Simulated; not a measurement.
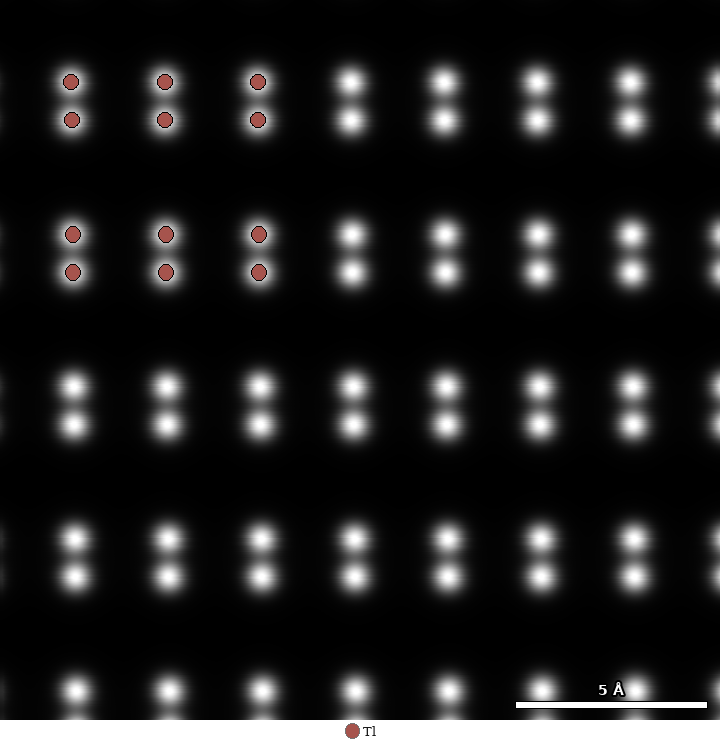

Z-contrast image of Tl (Fd-3m, No. 227) along [211]. Simulation: incoherent imaging, intensity Z^1.8 per atom, probe width 0.63 Å, thin sample. The probe carries 15 % of its weight in a tail 2.5 times as wide. A slight drift was added. Model: the end point of a relaxation with DFT, r2SCAN, plane waves (500 eV) with PAW, scalar-relativistic; the starting structure was generated, so it need not be a known form of this composition.

Coloured dots in one corner mark the columns of the model.

Question: Interpret the image.

Answer: The columns repeat on a rectangular net of 2.46 × 4.02 Å (plane group p2mm). All columns are alike (Tl). The shortest distance between visible columns is 1.00 Å in projection. Along the beam the structure repeats every 8.52 Å (by the cell; the image doesn't show it).

The r2SCAN relaxation behind this (2 atoms in its input) took 37 s on one thread of Intel Xeon Platinum 8259CL (Skylake/Cascade Lake). The host was shared, so the time is rough. The program was a development build.
